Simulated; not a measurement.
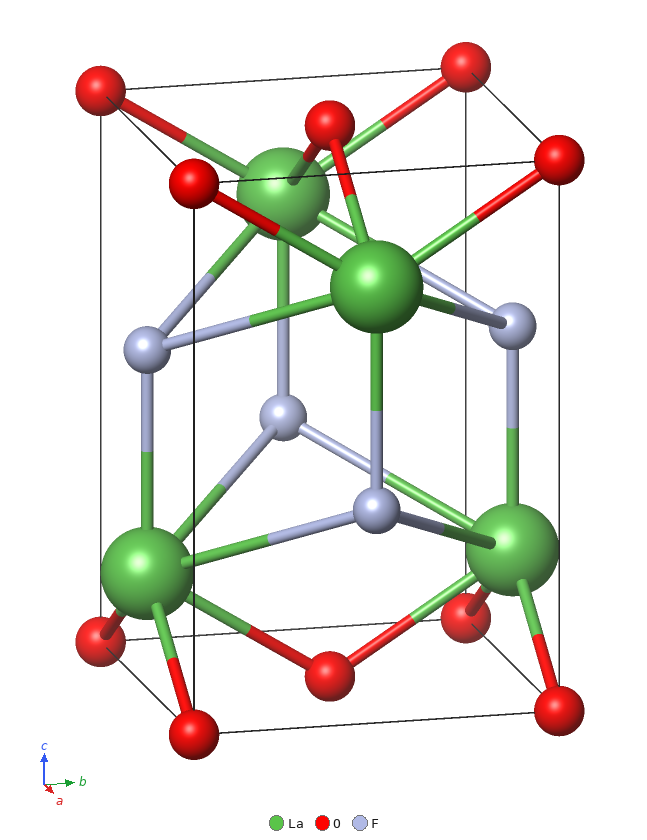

Figure: ball-and-stick view slightly off an axis. The conventional unit cell is drawn as a box.

A stick is drawn for F–La up to 3.06 Å, La–O up to 2.95 Å (cut-off distances).

> What is the chemical formula?

LaOF. The cell holds 2 La, 2 O, 2 F, counting shared atoms by their share.

> Which Bravais lattice does it have?

Primitive tetragonal.

> Give the space group.

P4/nmm (No. 129), with La on 2c, O on 2a and F on 2c.

> Which textbook structure type do you recognise?

PbFCl type.

> Describe the connectivity.

The bonds build a three-dimensional framework.

The structure comes from a structure type known for this compound. It was relaxed at fixed volume with the program, DFT PBE, scalar-relativistic, plane waves, PAW.

Timing: the PBE fixed-volume relaxation behind this (6 atoms in its input) needed 32 s of wall time on 4 threads of Arm Neoverse N1, with a peak memory of 0.49 GiB. The host was shared with other jobs. The program was a development build.
